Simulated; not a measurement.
# Run report: MoS, geometry relaxation (part 2 of 2)

MoS (4 atoms in the cell); DFT PBEsol, scalar-relativistic, plane waves, PAW; cutoff 420 eV, 10×10×6 k-mesh, Gaussian smearing of 0.05 eV, collinear spins. The structure was built on a prototype by a generator; it need not be a known phase. The run did not end well. It belongs to a series of runs on one base structure; here: volume × 1.020.

Geometry of the input (Å; fractional positions):
```
3.9451  0.0000  0.0000
-1.9725  3.4166  0.0000
0.0000  0.0000  5.3934
Mo 0.6667  0.3333  0.0270
Mo 0.3333  0.6667  0.5270
S  0.6667  0.3333  0.5982
S  0.3333  0.6667  0.0982
```

## Output, continued
```
SCF iter   1: F=—  HF=-11564.583967 eV  |F-HF|=—  |Δ(HF+E_count)|=         —  Δρ=8.26e-4 (↑8.26e-4 ↓8.20e-4)  dr2=1.11e-3  dr2_m=1.02e-6  M=-0.000 μB ∫|m|=0.000 μB  β_m=0.65  ethr=2.74e-6  ⟨swp⟩=2.1  Hψ=17777  notcnv=0
preconditioner: auto → none  [metal: Δε(μ)=0.008 eV  Ē_g=7.136 eV  σ=0.050 eV  W_gap=0.09  n_scr=8 (ndim 8)  ℏωp=21.3 eV  f_vac=0.000  D(μ)=4.14/eV (n_scr^D=40)]
SCF iter   2: F=—  HF=-11564.583654 eV  |F-HF|=—  |Δ(HF+E_count)|=   3.13e-4  Δρ=3.42e-4 (↑3.36e-4 ↓3.42e-4)  dr2=2.70e-4  dr2_m=1.76e-7  M=-0.000 μB ∫|m|=0.000 μB  β_m=0.47  ethr=2.74e-6  ⟨swp⟩=2.0  Hψ=4126  notcnv=0
SCF iter   3: F=—  HF=-11564.583945 eV  |F-HF|=—  |Δ(HF+E_count)|=   2.91e-4  Δρ=1.71e-4 (↑1.68e-4 ↓1.71e-4)  dr2=2.69e-5  dr2_m=8.13e-8  M=-0.000 μB ∫|m|=0.000 μB  β_m=0.53  ethr=6.75e-7  ⟨swp⟩=2.0  Hψ=4182  notcnv=0
SCF iter   4: F=—  HF=-11564.583996 eV  |F-HF|=—  |Δ(HF+E_count)|=   5.08e-5  Δρ=6.32e-5 (↑6.32e-5 ↓6.25e-5)  dr2=5.57e-6  dr2_m=1.37e-8  M=-0.000 μB ∫|m|=0.000 μB  β_m=0.56  ethr=6.72e-8  ⟨swp⟩=1.0  Hψ=2800  notcnv=0
SCF iter   5: F=—  HF=-11564.584022 eV  |F-HF|=—  |Δ(HF+E_count)|=   2.61e-5  Δρ=1.71e-5 (↑1.71e-5 ↓1.65e-5)  dr2=6.91e-7  dr2_m=1.40e-9  M=-0.000 μB ∫|m|=0.000 μB  β_m=0.78  ethr=1.39e-8  ⟨swp⟩=2.3  Hψ=4347  notcnv=0
SCF iter   6: F=—  HF=-11564.584028 eV  |F-HF|=—  |Δ(HF+E_count)|=   6.01e-6  Δρ=3.19e-6 (↑3.19e-6 ↓2.92e-6)  dr2=3.92e-8  dr2_m=3.66e-11  M=-0.000 μB ∫|m|=0.000 μB  β_m=0.78  ethr=1.73e-9  ⟨swp⟩=2.7  Hψ=5303  notcnv=0
SCF iter   7: F=-11564.584028 eV  HF=-11564.584028 eV  |F-HF|=6.04e-9  |Δ(HF+E_count)|=   1.95e-7  Δρ=1.30e-6 (↑1.30e-6 ↓1.17e-6)  dr2=7.10e-9  dr2_m=5.57e-12  M=-0.000 μB ∫|m|=0.000 μB  ethr=9.80e-11  ⟨swp⟩=2.0  Hψ=9103  notcnv=0
the starting moments were not kept: the SCF closed with an absolute magnetisation of 1.5e-5 μB, where they sum to 0.1 μB in size (2 sites). That is at most 0.1 of that sum. Measured as dr2_m measures the in/out step, that magnetisation stands 3.6e-11 eV from none, at or under the dr2_threshold of 2.5e-7 eV: it is no larger than a step whose dr2_m would equal this threshold.
SCF 3 converged in 7 iterations: F = -11564.584028 eV  dr2 = 7.10e-9
relax step   3: F+E_penalty+E_count = -11564.58402826 eV  Δ(F+E_penalty+E_count) = -2.141e-3 eV  max|allowed force component| = 2.814e-2 eV/Å  Δτ_max = 0.0140 Å  P = -1.927 GPa  Ω = 72.696 Å³  energy of the carried Pulay correction = -1.336e-18 eV  fix = [volume]  reactions: volume -1.927 GPa  (7 SCF iters, dr2 threshold 2.48e-7 eV, accepted)
iter 1 solved again at ethr=3.03e-8 eV; its pass at ethr=3.10e-3 eV (dr2=1.21e-5 eV) is discarded
SCF iter   1: F=—  HF=-11564.584108 eV  |F-HF|=—  |Δ(HF+E_count)|=         —  Δρ=9.22e-5 (↑9.21e-5 ↓9.22e-5)  dr2=2.24e-5  dr2_m=2.88e-9  M=-0.000 μB ∫|m|=0.000 μB  β_m=0.65  ethr=3.03e-8  ⟨swp⟩=3.1  Hψ=16018  notcnv=0
preconditioner: auto → none  [metal: Δε(μ)=0.008 eV  Ē_g=7.129 eV  σ=0.050 eV  W_gap=0.09  n_scr=8 (ndim 8)  ℏωp=21.3 eV  f_vac=0.000  D(μ)=4.07/eV (n_scr^D=34)]
SCF iter   2: F=—  HF=-11564.584102 eV  |F-HF|=—  |Δ(HF+E_count)|=   6.44e-6  Δρ=2.18e-5 (↑2.18e-5 ↓2.08e-5)  dr2=1.13e-6  dr2_m=5.40e-10  M=-0.000 μB ∫|m|=0.000 μB  β_m=0.46  ethr=3.03e-8  ⟨swp⟩=2.0  Hψ=4144  notcnv=0
SCF iter   3: F=—  HF=-11564.584102 eV  |F-HF|=—  |Δ(HF+E_count)|=   2.43e-7  Δρ=1.01e-5 (↑1.01e-5 ↓9.93e-6)  dr2=1.18e-7  dr2_m=2.41e-10  M=-0.000 μB ∫|m|=0.000 μB  β_m=0.57  ethr=2.83e-9  ⟨swp⟩=2.1  Hψ=4290  notcnv=0
SCF iter   4: F=-11564.584102 eV  HF=-11564.584102 eV  |F-HF|=1.50e-8  |Δ(HF+E_count)|=   1.52e-7  Δρ=3.57e-6 (↑3.50e-6 ↓3.57e-6)  dr2=2.70e-8  dr2_m=3.63e-11  M=-0.000 μB ∫|m|=0.000 μB  ethr=2.95e-10  ⟨swp⟩=2.0  Hψ=8890  notcnv=0
the starting moments were not kept: the SCF closed with an absolute magnetisation of 1.5e-5 μB, where they sum to 0.1 μB in size (2 sites). That is at most 0.1 of that sum. Measured as dr2_m measures the in/out step, that magnetisation stands 4.0e-11 eV from none, at or under the dr2_threshold of 1.4e-7 eV: it is no larger than a step whose dr2_m would equal this threshold.
SCF 4 converged in 4 iterations: F = -11564.584102 eV  dr2 = 2.70e-8
relax step   4: F+E_penalty+E_count = -11564.58410181 eV  Δ(F+E_penalty+E_count) = -7.354e-5 eV  max|allowed force component| = 6.306e-3 eV/Å  Δτ_max = 0.0007 Å  P = -1.938 GPa  Ω = 72.696 Å³  fix = [volume]  reactions: volume -1.938 GPa  (4 SCF iters, dr2 threshold 1.44e-7 eV, accepted)
Initial wavefunctions: pseudopotential atomic-orbital guess (no wavefunctions were taken with the density)
iter 1 solved again at ethr=1.98e-7 eV; its pass at ethr=3.10e-3 eV (dr2=7.91e-5 eV) is discarded
SCF iter   1: F=—  HF=-11564.584109 eV  |F-HF|=—  |Δ(HF+E_count)|=         —  Δρ=2.36e-5 (↑2.36e-5 ↓2.36e-5)  dr2=5.08e-8  dr2_m=3.84e-11  M=-0.000 μB ∫|m|=0.000 μB  β_m=0.65  ethr=1.98e-7  ⟨swp⟩=3.0  Hψ=19464  notcnv=0
```

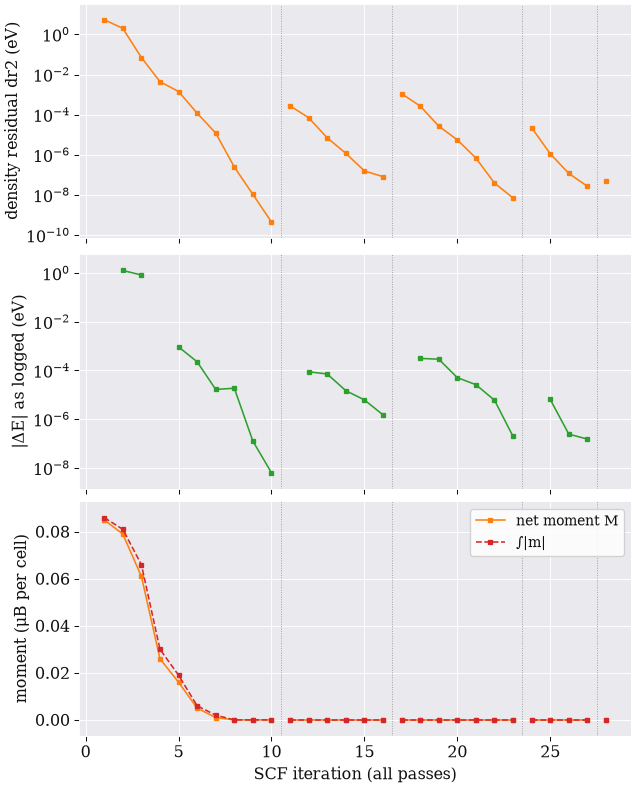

Figure 1. Convergence of the self-consistent field: density residual dr2, size of the energy change and magnetic moment against the SCF iteration. Dotted lines part the SCF passes that the log prints in full. The net moment stays at 0.0 μB per cell, and ∫|m| falls to zero.

```
eigensolver tolerance schedule: the retry pair's looser diagonalisation over-reported the residual by 1558.34 of it (diagonalisation noise at 0.11 of the residual, at the tolerance the schedule requests for it); recorded, not acted on — ethr = c·dr2/N_el stays at c = 1.0e-1
preconditioner: auto → none  [metal: Δε(μ)=0.008 eV  Ē_g=7.129 eV  σ=0.050 eV  W_gap=0.09  n_scr=8 (ndim 8)  ℏωp=21.3 eV  f_vac=0.000  D(μ)=4.08/eV (n_scr^D=34)]
Step cancelled. What follows is not a result of the run: it is the report of the last solve that finished, which converged after 4 SCF iterations.
Magnetization: -0.0000 μB (20.0000 up, 20.0000 down)
Absolute magnetization: 0.0000 μB (∫|ρ↑−ρ↓|, with the PAW one-centre terms)
Spin contamination: 0.0000 ħ² per cell (⟨S²⟩ above its minimum at these occupations)
Per-site moments (μB) at R_I (Å): [(-5.029809441801688e-6, 0.9496507628308906), (-5.029809441884794e-6, 0.9496507628308902), (-4.058002716621178e-8, 0.9496507628308906), (-4.0580027132428256e-8, 0.9496507628308902)]
Free energy (F): -11564.584102 eV
Harris-Foulkes:  -11564.584102 eV  (|F-HF|=1.50e-8)
Internal energy: -11564.579005 eV  (E = F + TS)
E sigma→0 (E₀):  -11564.581553 eV
Entropy (-TS):   -0.005097 eV (-1.274 meV/atom)
Fermi energy:    12.979073 eV
--- Per-component energies (eV) ---
  E_band       = -282.323814
  E_kinetic    = 1106.422709
  E_local      = -2651.842377  (includes V_loc(G=0)·N_el)
  E_nonlocal   = 350.160659
  E_hartree    = 924.278277
  E_xc         = -557.580740
  E_vxc        = -632.577154  (∫ρ·V_xc dr)
  E_paw        = -7458.203391  (= ΣΔE_a)
  E_vpaw       = -303.048747  (= ΣTr[D̂ρ^β])
  E_aug_tail   = 0.000077  (compensation charges beyond the density's cutoff)
  E_ewald      = -3278.356718
  E_core_change = 0.542497  (= ΣΔE_core)
  E_smearing   = -0.005097  (= −TS)
  E_closure    = 0.000000  (closes the sum)
  Σ components = -11564.584102   (vs F -11564.584102, Δ=0.00e0)
--- Forces (eV/Å), atoms counted from 1 ---
  atom   1  Mo    -0.00000000     0.00000000    -0.00632040
  atom   2  Mo     0.00000000    -0.00000000    -0.00632040
  atom   3  S     -0.00000000     0.00000000     0.00629129
  atom   4  S     -0.00000000    -0.00000000     0.00629129
  max |Σ_I F_I| component: 5.82e-5 eV/Å
--- Stress (GPa, compression-positive) ---
       -1.929898      -0.000000       0.000000
        0.000000      -1.929898       0.000000
       -0.000000       0.000000      -2.005856
  P = ⅓ Tr σ = -1.9552 GPa (-19.552 kbar)
--- Band table (eV; the first three rows and the last of 112) ---
  k-point 0 ↑: bands = ["-48.0220", "-48.0073", "-22.3465", "-22.2213", "-22.2213", "-22.1846", "-22.1824", "-22.1824", "-2.3856", "-1.4309", "6.8905", "6.9890", "6.9890", "7.1166", "7.1166", "8.2579", "11.1555", "11.1555", "13.0733", "13.0733", "13.8910", "14.1130", "14.6277", "16.3502", "16.3502"]
  k-point 1 ↑: bands = ["-48.0210", "-48.0083", "-22.3361", "-22.2187", "-22.2187", "-22.1959", "-22.1851", "-22.1851", "-2.3043", "-1.4695", "6.7678", "6.9725", "6.9725", "7.0852", "7.0852", "7.9131", "11.3373", "11.3373", "13.0591", "13.0591", "14.2578", "14.3318", "15.2115", "16.3171", "16.3171"]
  k-point 2 ↑: bands = ["-48.0183", "-48.0110", "-22.3074", "-22.2265", "-22.2116", "-22.2116", "-22.1922", "-22.1922", "-2.0900", "-1.5986", "6.6184", "6.9490", "6.9490", "7.0164", "7.0164", "7.2512", "11.8165", "11.8165", "12.8844", "12.8844", "14.5449", "15.0036", "16.3916", "16.3916", "16.6377"]
  k-point 55 ↓: bands = ["-48.0117", "-48.0117", "-22.3212", "-22.3212", "-22.2331", "-22.2331", "-22.1956", "-22.1956", "-1.1884", "-1.1884", "6.1881", "6.1881", "7.5107", "7.5107", "7.9335", "7.9335", "11.0883", "11.0883", "12.8735", "12.8735", "13.4251", "13.4251", "14.1092", "14.1092", "15.5676"]
End of that report.
Error: SIGTERM received: cancelled by the caller after 1 completed SCF iterations
```

## Outcome

```json
{"quantity": "outcome", "value": "stopped at the time limit"}
{"quantity": "space group (tolerance 0.01 Å)", "value": "P6₃mc (186)"}
{"quantity": "hardware", "value": "4 threads of an Arm (aarch64) CPU, shared host"}
{"quantity": "wall time", "value": "44 s (CPU time 2.8 min)"}
{"quantity": "peak memory", "value": "0.54 GiB"}
```

The run was cut off by its time limit, so the output is incomplete. The program warns: starting moments were lost or changed.
